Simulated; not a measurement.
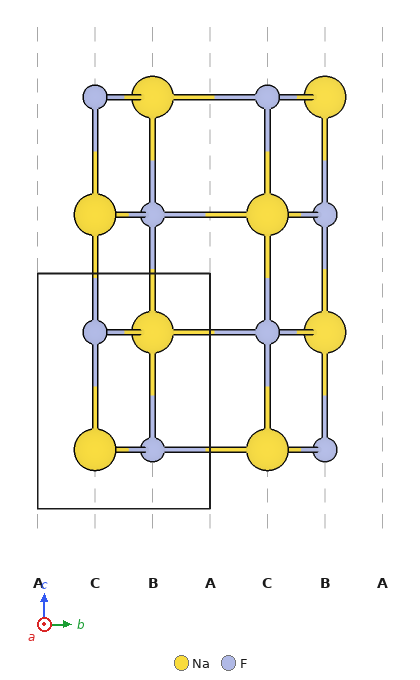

The picture looks along a close-packed row of the hexagonal mesh; c points upwards. The dashed lines mark the three columns A (0, 0), B (1/3, 2/3) and C (2/3, 1/3). The sequence starts with the first layer at or above the cell's origin.

NaF (space group P6_3/mmc, No. 194). Coordinates: coordinates from a relaxation with the program, DFT PBE, scalar-relativistic, plane waves, PAW; the starting structure was generated, so it need not be a known form of this composition.

### Read off the stacking sequence over one period.

F(B)+Na(C) – Na(B)+F(C) (two layers in 4.66 Å).

Heights of the layers:

| layer | atoms (column) | height (Å) | to next (Å) |
| --- | --- | --- | --- |
| 1 | F(B)+Na(C) | 1.16 | 2.33 |
| 2 | Na(B)+F(C) | 3.49 | 2.33 |

Timing: the PBE cell relaxation behind this (4 atoms in its input) needed 4.3 s (wall time) on one thread of Intel Xeon 6975P-C (Granite Rapids), with a peak memory of 0.4 GiB. The host was shared, so the time is rough. The program was a development build.
